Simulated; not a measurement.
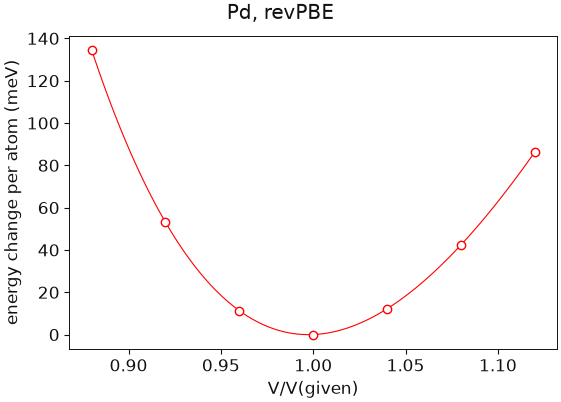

The picture above shows the energy change per atom against V/V(given) for Pd, space group Im-3m (No. 229).

Cell as given: a = 2.738 Å, b = 2.738 Å, c = 2.738 Å, α = 109.47°, β = 109.47°, γ = 109.47°; 1 atom.

Method: plane-wave DFT, scalar-relativistic PAW made under PBE with cores redone for the functional, no dispersion; the given relaxed cell is scaled uniformly, energy at zero smearing counts from the unscaled cell, pressure at the given Fermi-Dirac smearing is positive in compression. Level: revPBE, no spin polarisation.

- wave cutoff: 420 eV
- smearing width: 0.1 eV
- k mesh: 16×16×16

V(given) is 15.81 Å³/atom.

Give the values behind the plot as a table.

| V/V(given) | energy change per atom (meV) |
| --- | --- |
| 0.88 | 135 |
| 0.92 | 53 |
| 0.96 | 11 |
| 1.00 | 0 |
| 1.04 | 12 |
| 1.08 | 42 |
| 1.12 | 86 |

Timing: 7 timed runs behind this (revPBE equation of state) took 0.49 to 0.69 s of wall time each (median 0.53 s), on 2 threads of Intel Xeon 6975P-C (Granite Rapids). The hosts were shared with other jobs. The program was a development build.
